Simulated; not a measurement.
Input

```
crystal:
  lattice:
    - [2.5000766615, 1.4434199335, 4.4824882084]
    - [-2.5000766615, 1.4434199335, 4.4824882084]
    - [0.0, -2.886839867, 4.4824882084]
  atoms:
    - { symbol: Ga, position: [0.8556944347, 0.8556944347, 0.8556944347] }
    - { symbol: Ga, position: [0.3556944347, 0.3556944347, 0.3556944347] }
    - { symbol: Ga, position: [0.1443055653, 0.1443055653, 0.1443055653] }
    - { symbol: Ga, position: [0.6443055653, 0.6443055653, 0.6443055653] }
    - { symbol: O, position: [0.4471972544, 0.0528027456, 0.75] }
    - { symbol: O, position: [0.0528027456, 0.75, 0.4471972544] }
    - { symbol: O, position: [0.5528027456, 0.9471972544, 0.25] }
    - { symbol: O, position: [0.25, 0.5528027456, 0.9471972544] }
    - { symbol: O, position: [0.9471972544, 0.25, 0.5528027456] }
    - { symbol: O, position: [0.75, 0.4471972544, 0.0528027456] }
kpoints:
  mp_grid: { grid: [6, 6, 6] }
hamiltonian:
  xc: r2scan
  dispersion: rvv10
scf:
  occupations: { method: fermi_dirac, width: 0.03 }
relax:
  f_tol: 0.01
  cell: {}
  max_steps: 120
output:
  write_density: true
  write_potential: true
  elf: true
  volumetric_format: npy
```

Run with:

```sh
dft run input.yaml --threads 2 --pin off --max-ram 29491MiB --backend cpu --events-out ev --progress --plain --runs-dir out
```

Below, planes, directions and counts refer to the conventional cell (a = 4.98 Å, b = 4.98 Å, c = 13.40 Å, α = 90.00°, β = 90.00°, γ = 120.00°).

The fields are those of the relaxed geometry.

Space group R-3c; started from the corundum prototype, which need not be the ambient phase.

Level of theory: DFT, r2SCAN+rVV10, plane waves, PAW.

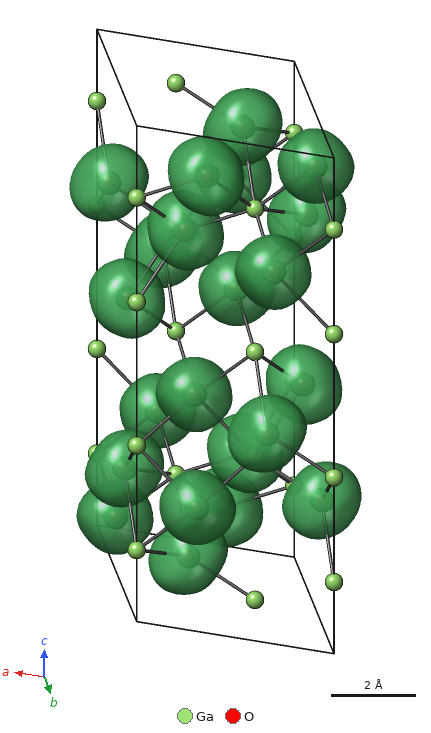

Ga2O3. Isosurface of the electron localisation function at 0.6 (green), seen at an oblique angle. Only the valence region is drawn (cores and ρ < 0.01 e/Å³ removed). Sticks mark near contacts.

Where are the electrons localised?

The ELF exceeds this value in 18 regions wrapped around O (the valence shell of each), counted in one cell of 30 atoms. Any copies at cell faces, edges or corners count once.

Values along some short contacts:
Ga–O (1.92 Å): the ELF peaks at about 0.85 in the valence shell of O, 0.6 Å from its nucleus, and is about 0.35 at the midpoint. Ga–O (2.07 Å): the ELF peaks at about 0.85 in the valence shell of O, 0.6 Å from its nucleus, and is about 0.30 at the midpoint; no shared electron pair shows on this line.

Does the calculation make it a metal, or give it a gap?

It is gapped, with a Kohn–Sham gap of 3.6 eV at the computed k-points (the band edges may lie off the mesh, which would make the gap smaller).

The r2SCAN+rVV10 relaxation behind this (10 atoms in its input) needed 63 s (wall time) on 2 threads of AMD EPYC 7R13 (Zen 3), with a peak memory of 0.95 GiB. The host was shared, so the time is rough. The program was a development build.
